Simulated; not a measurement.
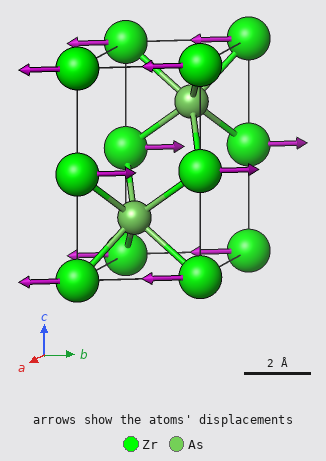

The lowest optical mode of a crystal of ZrAs (a generated structure), space group P6₃/mmc (No. 194), at the zone centre. The purple arrows give the relative displacements of the atoms. A ball-and-stick model of the cell of the calculation, seen slightly off an axis.

Level of theory: DFT PBE, scalar-relativistic, plane waves, PAW.

The input:
```yaml
crystal:
  lattice:
    - [3.8044392903, 0.0, 0.0]
    - [-1.9022196451, 3.2947410726, 0.0]
    - [0.0, 0.0, 6.7027392891]
  atoms:
    - { symbol: Zr, position: [0.0, 0.0, 0.0] }
    - { symbol: Zr, position: [0.0, 0.0, 0.5] }
    - { symbol: As, position: [0.3333333333, 0.6666666667, 0.75] }
    - { symbol: As, position: [0.6666666667, 0.3333333333, 0.25] }
basis:
  ecutwfc: 420
kpoints:
  mp_grid: { grid: [12, 12, 8] }
hamiltonian:
  xc: pbe
scf:
  occupations: { method: fermi_dirac, width: 0.15 }
output:
  eigenvalues: true
phonons:
  method: dfpt
  eigenvectors: true
  qmesh: [2, 2, 1]
  temperatures: { t_max: 1000, t_step: 100 }
  qpath:
    path:
      - [[0.0, 0.0, 0.0], [0.5, 0.0, 0.0], [0.33333333, 0.33333333, 0.0], [0.0, 0.0, 0.0], [0.0, 0.0, 0.5], [0.5, 0.0, 0.5], [0.33333333, 0.33333333, 0.5], [0.0, 0.0, 0.5]]
      - [[0.5, 0.0, 0.5], [0.5, 0.0, 0.0]]
      - [[0.33333333, 0.33333333, 0.5], [0.33333333, 0.33333333, 0.0]]
    npoints: 8
```

Run as
```bash
dft run input.yaml --threads 1 --pin off --max-ram 3072MiB --backend cpu --events-out ev --progress --plain --runs-dir out
```

The frequencies depend somewhat on the k-mesh and the smearing.

Question: Is the structure stable against all modes at this point?

Answer: Yes: this softest mode has a real frequency, and so have all others here. That speaks for this wave vector alone: the rest of the zone isn't judged here. This is the E₂u mode (doubly degenerate; one member of the set is drawn) at 18.5 meV, the lowest optical level, silent by symmetry (neither infrared- nor Raman-active). The As atoms stay at rest; atoms of one kind move against one another, with no net shift of their sublattice.

The PBE phonon run behind this took 7.6 min (wall time) on one thread of Intel Xeon 6975P-C (Granite Rapids), with a peak memory of 2.1 GiB. The host was shared with other jobs. The program was a development build.
